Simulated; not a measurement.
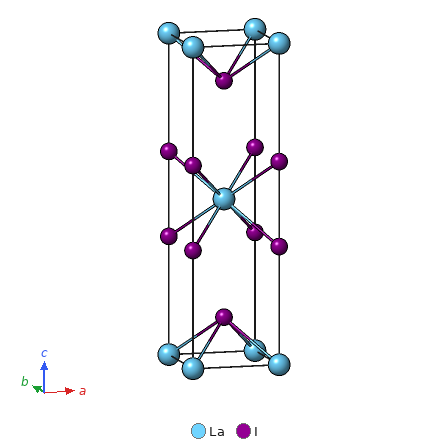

System: LaI₂, space group I4/mmm (No. 139) (cell built by us, not taken from a database). The picture shows the conventional cell.

Structure:
```xyz
3
Lattice="-1.9386 1.9386 7.0585 1.9386 -1.9386 7.0585 1.9386 1.9386 -7.0585" Properties=species:S:1:pos:R:3 pbc="T T T"
La    0.0000    0.0000    0.0000
I     0.0000    0.0000    5.1923
I     0.0000    0.0000    8.9247
```

Calculation: plane-wave density functional theory, PAW datasets, Gaussian smearing 0.15 eV: harmonic lattice thermodynamics at fixed volume from displacements in the supercell given; kB is Boltzmann's constant. Level: PBEsol, no spin polarisation.

PAW set soft_2; wave cutoff 420 eV; symmetry use detected; k mesh of unit cell 12×12×12; supercell (2, 2, 2).

Predict the phonon free energy and phonon entropy against temperature. The temperature takes the values 100, 200, 300, 400, 500, 600, 700, 800, 900, 1000 K.

The phonon free energy falls from 7 meV/atom at temperature 100 K to −541 meV/atom at 1000 K. The phonon entropy rises from 2.594 kB/atom at temperature 100 K to 9.286 kB/atom at 1000 K. The zero point phonon energy is 16.8 meV/atom.

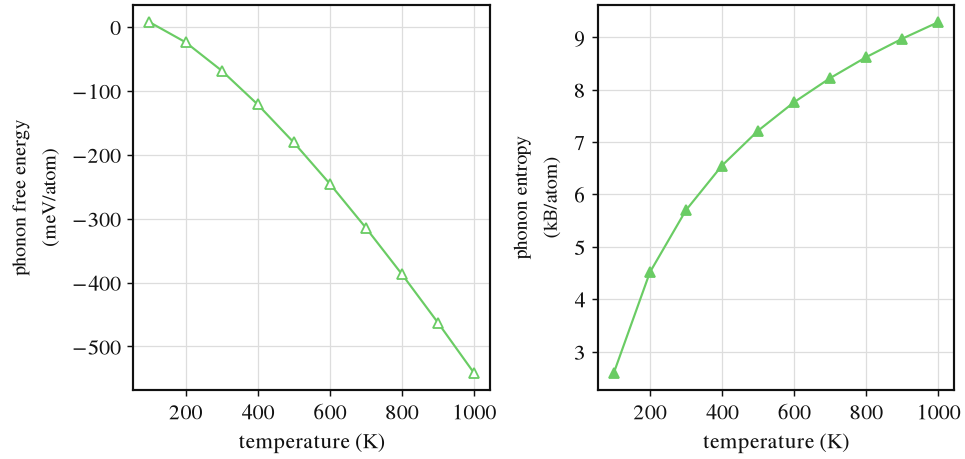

Caveats: a metal or a gap under 0.1 eV, low and unstable modes depend on mesh and smearing.

Time and hardware: a run of the PBEsol phonon calculation behind this took 9.6 min (wall time) on 4 threads of AMD EPYC 9R45 (Zen 5), with a peak memory of 6.6 GiB. The command was `dft run input.yaml --threads 4 --pin off --max-ram 8192MiB --backend cpu --events-out ev --progress --plain --runs-dir out`. The host was shared, and the program was a development build.
